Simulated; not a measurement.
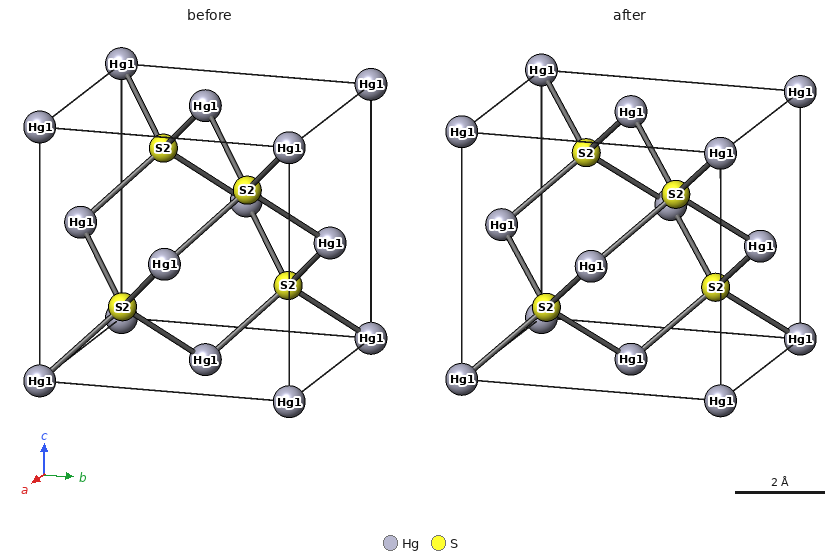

Left: a crystal of HgS (built on the zincblende type) at its r2SCAN-relaxed geometry. Right: the same structure after one change, at the same scale. A ball-and-stick model of the conventional cell (4 times the calculation's cell), seen slightly off an axis. Lengths and directions refer to the drawn axes.

Computed with an electronic-structure code, DFT, HSE06, plane waves, PAW. Settings: plane-wave cutoff 420 eV; k-point mesh 6 × 6 × 6; occupations fermi dirac; smearing width 0.02 eV; no spin polarisation.

### Which change leads from the left to the right?

The cell is strained by +3.7 % along b and −2.5 % across it (volume −1.4 %). The atoms and the free axis were relaxed with r2SCAN under that strain, and this is a single point on that geometry.

### And its effect?

Energy change: +4.6 meV per atom. The pressure goes from −0.2 to 0.5 GPa. The principal stresses (compression positive) are −0.4 GPa along b and 1.0 GPa across it. All forces vanish by symmetry. The band gap: 0.36 eV before, 0.31 eV after. Near-neighbour distances before and after: Hg–S 2.568 → 2.558 Å. The space group (tolerance 0.01 Å) goes from F-43m (No. 216) to I-4m2 (No. 119).

Run times: of two timed runs behind this (HSE06 single point; inputs of 2 atoms), the shorter took 82 s of wall time and the longer 85 s, on 2 threads (processor not recorded). The program was a development build.
